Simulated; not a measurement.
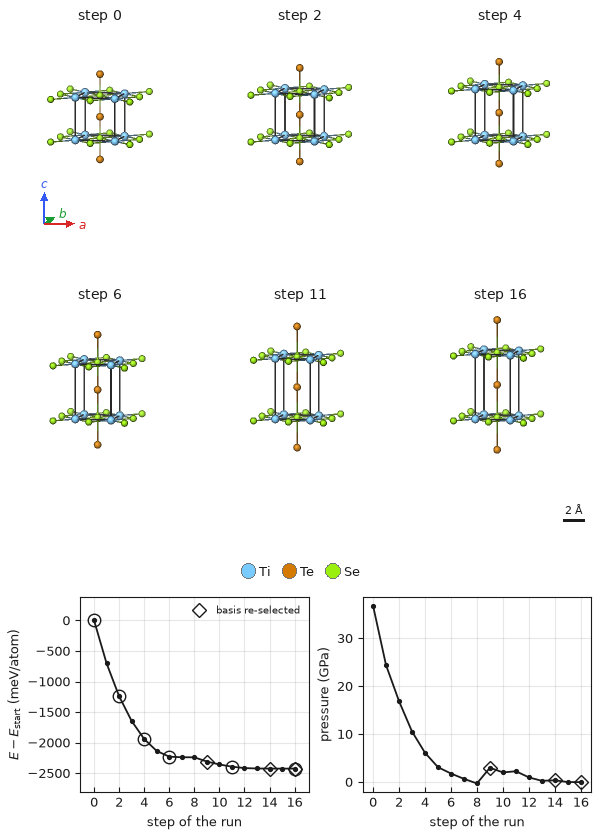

Frames of a relaxation of solid TiTeSe (a generated structure, set up in P4/mmm) (coarse preliminary run), marked on the history of the run. The picture is a ball-and-stick view of the cell of the calculation, seen slightly off an axis.

Theory: DFT PBE, scalar-relativistic, plane waves, PAW. Settings: plane-wave cutoff 420 eV; k-point mesh 4 × 4 × 4; occupations gaussian; smearing width 0.1 eV; collinear spin; cell and atoms relaxed; force threshold 0.04 eV/Å; at most 70 steps.

Q: Describe the path.

A: After 13 accepted moves (16 points after the start) the energy has fallen by 2425 meV per atom. All forces vanish by symmetry, so only the cell relaxes. The pressure goes from 36.81 to −0.02 GPa. At 3 points the geometry stayed and the basis and grid were re-selected for the new cell (energy shift of 69.8 meV per atom at most each time). The atoms keep their places relative to the cell (all moves are under 0.005 Å). Cell: a = b 4.026 → 3.555 Å (−11.7 %), c 4.246 → 6.463 Å (+52.2 %). Volume +18.7 %. Near-neighbour distances that change, for instance: Se–Te 2.123 → 3.231 Å, Te–Te 4.026 → 3.555 Å, Se–Ti 2.847 → 2.513 Å. The space group stays P4/mmm (No. 123). The run took 99 s on 1 thread of Intel(R) Xeon(R) Platinum 8375C CPU @ 2.90GHz (Ice Lake), with other jobs on the host, peak memory 0.47 GiB. Energy changes below include the shifts from bases selected anew. From step 0 to 2: volume +7.6 %, energy −1241 meV per atom. From step 2 to 4: volume +3.0 %, energy −700 meV per atom. From step 4 to 6: volume −5.1 %, energy −289 meV per atom. From step 6 to 11: volume +5.1 %, energy −164 meV per atom. From step 11 to 16: volume +7.3 %, energy −31.7 meV per atom.

Limits of the set-up: the k-point mesh may be coarse for a cell with partly filled bands.
